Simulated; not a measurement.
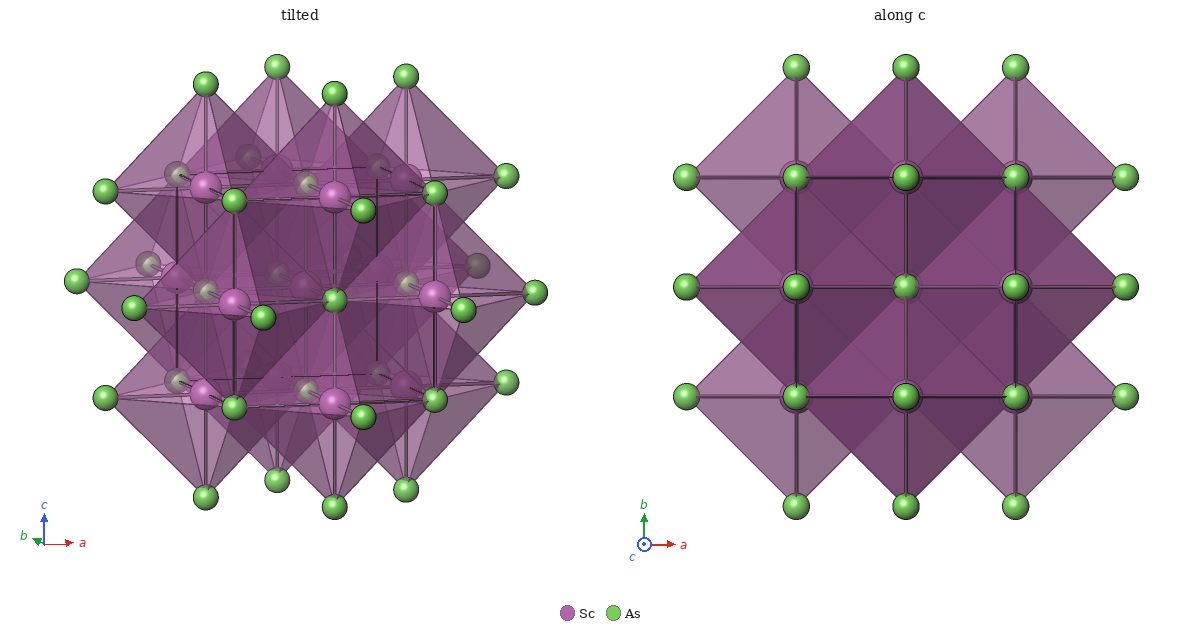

We look at a polyhedral model of the crystal slightly off an axis and along the c axis. The outline marks the conventional unit cell. Some neighbours outside the box are added.

ScAs, rock salt (NaCl type), space group Fm-3m (No. 225), a = 5.484 Å, b = 5.484 Å, c = 5.484 Å, α = 90.00°, β = 90.00°, γ = 90.00°. Origin of the cell: a structure type known for this compound. Earlier steps of the study may have refined or changed the cell and positions. A calculation with the program used it as input.

This one geometry was computed with an electronic-structure code (DFT, plane waves, PAW) at five levels of theory: PBE, PBE with spin-orbit coupling, LDA, r2SCAN and PBEsol.

Question: Which level gives the highest pressure at this volume, and what does that say about its equilibrium volume?

Answer: Highest: PBE (0.0 GPa), PBE with spin-orbit coupling (0.0 GPa) and r2SCAN (-0.4 GPa), which points to the largest equilibrium volume. Lowest, with the smallest volume: LDA (-6.2 GPa). Levels within 0.5 GPa of each other can't be told apart.

Question: How does the band gap change with the level of theory?

Answer: All levels give a metal.

Question: Collect the results in a table.

Answer:
| level | cutoff (eV) | k-mesh of the run's cell | gap (eV) | pressure (GPa) |
| --- | --- | --- | --- | --- |
| PBE | 420 | 10×10×10 | metal | 0.0 |
| PBE with spin-orbit coupling | 420 | 10×10×10 | metal | 0.0 |
| LDA | 420 | 10×10×10 | metal | -6.2 |
| r2SCAN | 500 | 10×10×10 | metal | -0.4 |
| PBEsol | 420 | 10×10×10 | metal | -3.5 |

Gaps are taken on the k-mesh, the band path or extra points of each run.

Wall time of the runs with 2 atoms in the input: PBEsol single point, 1.4 s; LDA single point, 1.5 s; r2SCAN single point, 3.5 s; PBE single point, 9.1 s; PBE single point with spin-orbit coupling, 9.5 s. They ran on 2 threads of Arm Neoverse V1. Launch command: `dft run input.yaml --threads 2 --pin off --max-ram 2662MiB --backend cpu --events-out ev --progress --plain --runs-dir out`. Each time covers all that its run computed. The hosts were shared with other jobs. The program was a development build.
